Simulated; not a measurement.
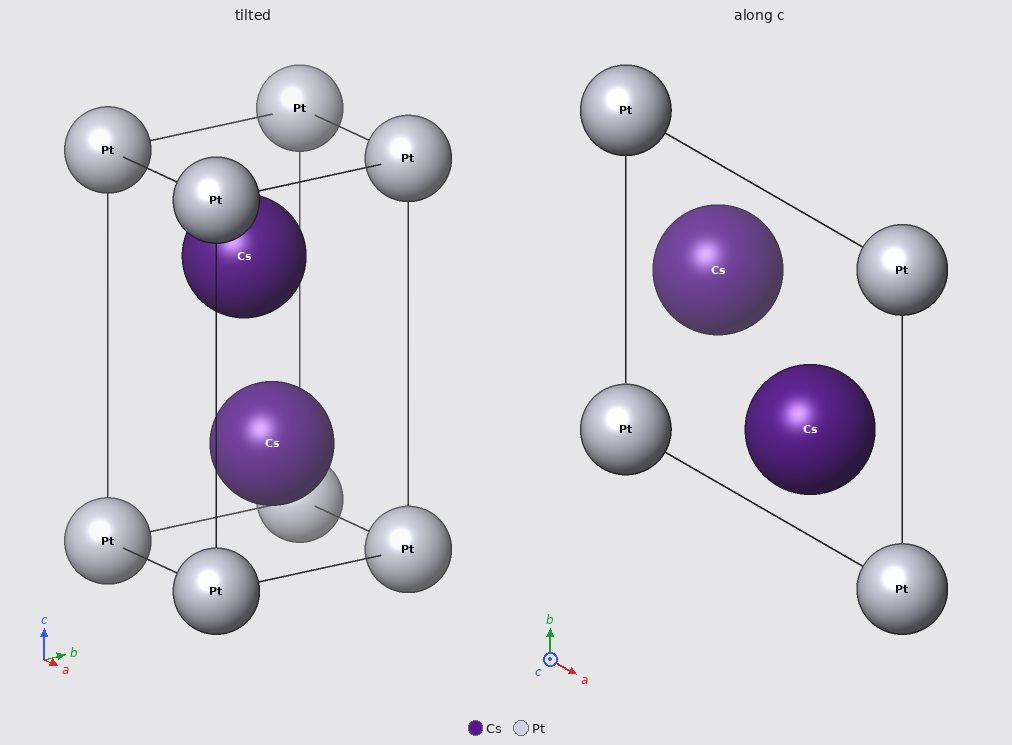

Structure drawing (spheres-only), viewed slightly off an axis and along the c axis. The conventional unit cell is outlined; an atom on or near a face, edge or corner is repeated at each equivalent position. Cell: a = 5.27 Å, b = 5.27 Å, c = 6.87 Å, α = 90.00°, β = 90.00°, γ = 120.00°.

The starting point was a structure type filled with these elements by a generator (whether the compound takes this form wasn't checked). Earlier steps of the study may have refined or changed the cell and positions. An electronic-structure calculation with the program was run on it.

Notes on the structure:

Answer. Its composition is Cs$_{2}$Pt. The structure has P-3m1 (No. 164) symmetry and a primitive hexagonal lattice. The cell comprises 1 formula unit: 2 Cs, 1 Pt. Each Cs atom is coordinated by three Pt in a trigonal pyramidal arrangement at about 3.4 Å. Around each Pt lie six Cs in a distorted octahedral arrangement at about 3.4 Å.

Results below were computed with DFT PBE, scalar-relativistic, plane waves, PAW; the settings were E_cut = 420 eV, Brillouin-zone sampling on a 6×6×4 mesh, Gaussian smearing of 0.02 eV, no spin polarisation.

Metal or not?

Answer. A semiconductor at this level, with a gap of 0.92 eV, indirect.

How are the electrons shared out in a Bader analysis?

Answer. Cs +0.66 e; Pt -1.31 e.

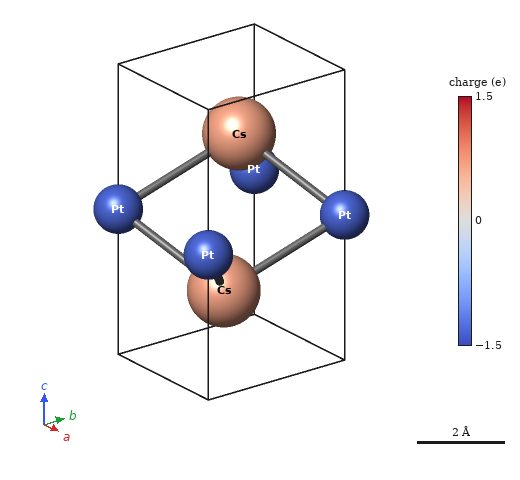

The atoms coloured by those charges. The run's cell of 3 atoms is drawn, so axes and origin can differ from the first picture.

Can this geometry be taken as optimised?

Answer. Yes. All forces vanish to within 0.01 eV/Å. The pressure is 0.0 GPa, close to zero.

Timing: the PBE single point behind this (3 atoms in its input) took 43 s (wall time) on one thread of Arm Neoverse V1, with a peak memory of 0.54 GiB. Launch command: `dft run input.yaml --threads 1 --pin off --max-ram 2560MiB --backend cpu --events-out ev --progress --plain --runs-dir out`. The host was shared with other jobs. The program was a development build.
